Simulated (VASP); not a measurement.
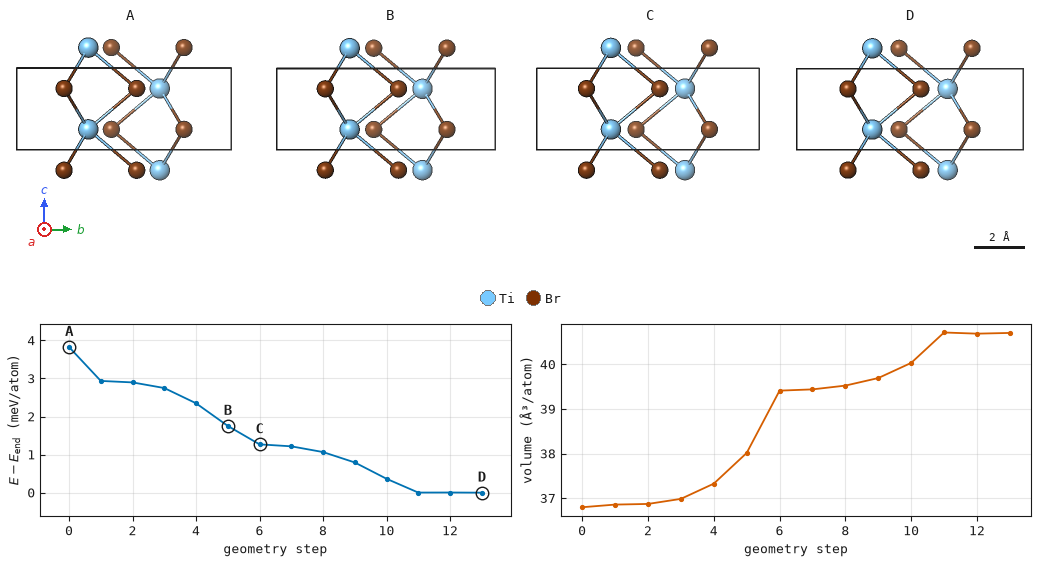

Frames of a relaxation of crystalline TiBr$_{3}$ (a generated structure, set up in P6_3/mmc), marked on the history of the run. Style: ball-and-stick. Shown: the cell of the calculation, along the a axis.

The run lets cell and atoms move.

Level of theory: Kohn-Sham DFT of a periodic cell, PBE, VASP PAW PBE potentials, recommended in VASP 6.6.1.

The input:
```
SYSTEM = TiBr3
  PREC = Accurate
  ENCUT = 520
  EDIFF = 1E-6
  ISMEAR = 0
  SIGMA = 0.1
  LREAL = .FALSE.
  LASPH = .TRUE.
  NELM = 120
  ALGO = Normal
  ISIF = 3
  LWAVE = .FALSE.
  LCHARG = .FALSE.
  GGA = PE
  IBRION = 2
  NSW = 90
  EDIFFG = -0.01
  KPAR = 4
```

Run as
```bash
cat potpaw_PBE.64/Ti_sv/POTCAR potpaw_PBE.64/Br/POTCAR > POTCAR
mpirun -np 4 vasp_std > vasp.out
```

Describe the path.

Answer. The largest moves relative to the cell, 0.10 Å, are those of Br atoms. Ti stays in place. The volume changes by +10.6 %, with a = b 10.096 → 10.657 Å (+5.6 %), c 3.335 → 3.311 Å (−0.7 %). The space group stays P6_3/mmc (No. 194). Over 13 geometry steps the energy falls by 3.8 meV per atom. Largest force component: 0.027 eV/Å at the start, 0.0033 eV/Å at the end. The pressure goes from 0.05 to 0.04 GPa. The volume changes by over a tenth within one run on a fixed set of plane waves, so the end point should be relaxed again from the new cell. From step 0 to 5: Br atoms move most (0.02 Å), volume +3.3 %, energy −2.1 meV per atom. From step 5 to 6: Br atoms move most (0.03 Å), volume +3.7 %, energy −0.5 meV per atom. From step 6 to 13: Br atoms move most (0.05 Å), volume +3.3 %, energy −1.3 meV per atom.

Limits of the set-up: layers or molecules are held without a dispersion correction, so any spacing between them is unreliable.

Cost: the PBE cell relaxation behind this (8 atoms in its input) took 20 min (wall time) on 4 MPI ranks of Intel Xeon Platinum 8488C (Sapphire Rapids). The host was shared with other jobs.
